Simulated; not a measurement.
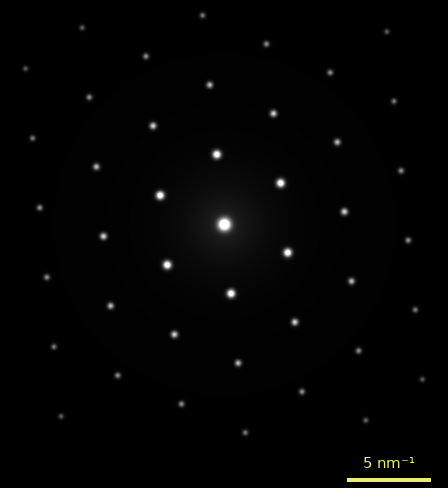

Kinematic zone-axis pattern, calculated for 200 keV electrons with B = 1 Å².

Phase: Se, space group Im-3m (No. 229), a = 3.36 Å. Structure: the end point of a relaxation with DFT, LDA (PW92), plane waves (420 eV) with PAW, scalar-relativistic; the starting structure was generated, so it need not be a known form of this composition.

```csv
atom,site,symmetry,x,y,z
Se,2a,m-3m,0.0000,0.0000,0.0000
```

Determine the zone axis from the geometry of the pattern.

Answer. The spots form a hexagonal net with both shortest vectors at d = 2.37 Å, 60.0° apart. They index as -1 1 0 and -1 0 1, so the zone axis is [111] (or an equivalent direction of <111>).

List the strongest reflections.

Answer. Strongest reflections with d > 0.80 Å, one of each family (|F|² from tabulated Gaussian fits of the electron scattering factors, times a small damping for the curvature of the Ewald sphere):

| hkl | d (Å) | I (strongest = 100) |
| --- | --- | --- |
| 1 0 -1 | 2.374 | 100 |
| 2 -1 -1 | 1.370 | 27 |
| 2 0 -2 | 1.187 | 17 |
| 3 -1 -2 | 0.897 | 7 |

Cost: the run behind this took 1.6 s (wall time) on 2 threads (processor not recorded). The program was a development build.
